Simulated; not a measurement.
System: GaN.

Computed with an electronic-structure code: relaxed lattice of one prototype by several density functionals, zero stress, symmetry kept, spin-unpolarised plane waves.

- prototype: rocksalt
- atoms in cell: 2
- periodic directions: 3

What does the calculation give for the volume per atom by functional? The cases: PBE; r2SCAN; PBEsol; LDA; HSE06.

The least value, 9.136 Å³, is that of LDA, and the largest, 9.718 Å³, that of PBE.

```tsv
functional	volume per atom (Å³)	lattice constant a (Å)
PBE	9.718	4.268
r2SCAN	9.374	4.217
PBEsol	9.390	4.219
LDA	9.136	4.181
HSE06	9.318	4.209
```

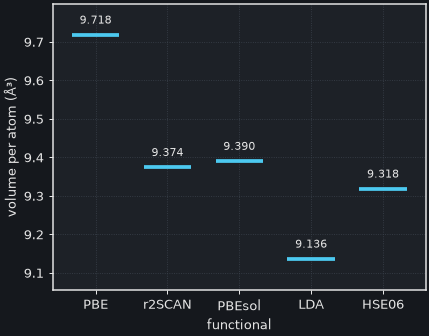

Run times: 5 timed runs behind this (inputs of 2 atoms) took 6.3 to 54 s of wall time each (median 7.5 s), on 2 threads (processor not recorded). The program was a development build.
